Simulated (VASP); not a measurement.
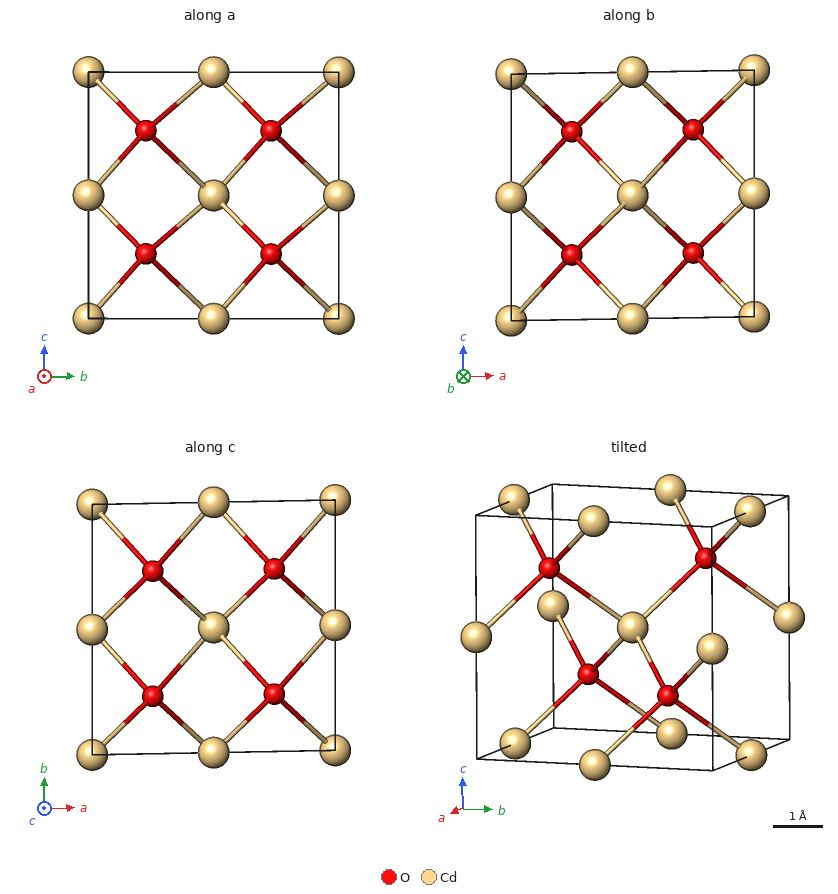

A ball-and-stick rendering, viewed along the a axis, along the b axis, along the c axis and slightly off an axis. One drawn cell (a repeat of the simulation cell) is framed, with atoms on its boundary repeated.

Lattice parameters: a = 5.056 Å, b = 5.208 Å, c = 5.128 Å, α = 90.06°, β = 89.06°, γ = 88.94°. Put a along x and b in the xy plane.

Question: Write down what is shown as a POSCAR file, with free fractional coordinates to two decimals.

Answer:
```
O Cd
1.0
     5.056    0.000    0.000
     0.096    5.207    0.000
     0.084   -0.007    5.127
O Cd
4 4
Direct
  0.25 0.73 0.76
  0.75 0.73 0.26
  0.75 0.23 0.76
  0.25 0.23 0.26
  0.50 0.50 0.50
  0.00 0.50 0.00
  0.00 0.00 0.50
  0.50 0.00 0.00
```

The initial geometry was a structure type filled with these elements by a generator (whether the compound takes this form wasn't checked). Earlier steps of the study may have refined or changed the cell and positions. It was the input of a calculation with VASP.

At this level of theory the cell isn't at rest (stretched, at -6 GPa and force components up to 0.7 eV/Å), so its distances can differ from those at equilibrium, the more so the softer the solid.

The LDA single point behind this (2 atoms in its input) needed 89 s of wall time on one MPI rank of Intel Xeon Platinum 8488C. Launch command: `mpirun -np 1 vasp_std`. The host was shared with other jobs.
